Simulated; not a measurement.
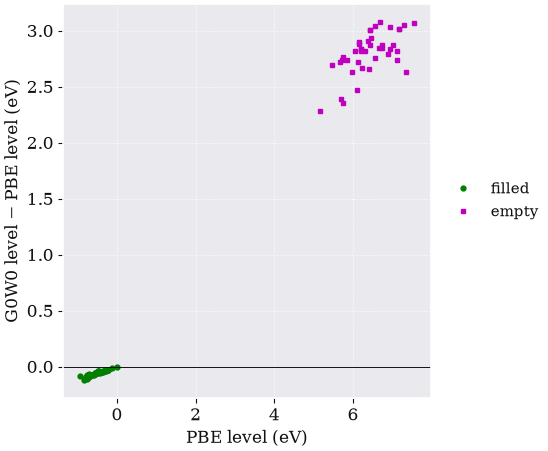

Change of each level from PBE to G0W0 against its PBE energy, both sets counted from their own valence top.

System: CdI2-type SrCl2, space group P-3m1 (No. 164), 3 atoms in the cell, relaxed with r2SCAN+rVV10; a = 4.407 Å, c = 5.596 Å (hexagonal axes). Starting point: PBE, built-in PAW set, no spin polarisation, no spin-orbit coupling, 6×6×4 k mesh, 420 eV cutoff, fixed occupations. Many-body step: G0W0 with empty bands 280, screening cutoff 120 eV and frequency treatment contour deformation.

Question: By how much does the gap open?

Answer: Over the k points that were corrected, the smallest gap goes from 5.16 eV in PBE (direct at Γ) to 7.45 eV in G0W0 (direct at Γ), a change of +2.29 eV (+44 %).

Question: What are the quasiparticle weights at the band edges?

Answer: The quasiparticle weight (renormalisation factor) lies between 0.79 and 0.86 for the top filled and first empty levels.

Question: Is the correction a rigid shift of the empty levels?

Answer: Counted from the valence top, the lowest empty level moves by +2.29 eV at Γ, +2.70 eV at M and +2.90 eV at L; over the 21 points that were corrected the shifts run from +2.29 to +3.01 eV: a spread of 0.72 eV on a mean of 2.73 eV, so one scissor shift doesn't describe this level. Only two empty levels a point were corrected, so a higher one could drop under them. At (0.17, 0.17, 0.00) two empty levels change order: the one that is lowest in PBE moves by +2.84 eV. The top filled level also moves against the valence top, by −0.10 eV at M.

```
k point  PBE direct gap (eV)  G0W0 direct gap (eV)
      Γ                 5.16                  7.45
      M                 6.26                  9.05
      L                 6.44                  9.38
```

The cell was built by a generator and needn't be a form met in nature. Bands, cutoffs and mesh are finite, so these values aren't at the basis limit.

The run behind this (3 atoms in its input) needed 8.6 min of wall time on 2 threads of Arm Neoverse V1, with a peak memory of 0.85 GiB. Launch command: `dft run input.yaml --threads 2 --pin off --max-ram 2211MiB --backend cpu --events-out ev --progress --plain --runs-dir out`. The host was shared, so the time is rough. The program was a development build.
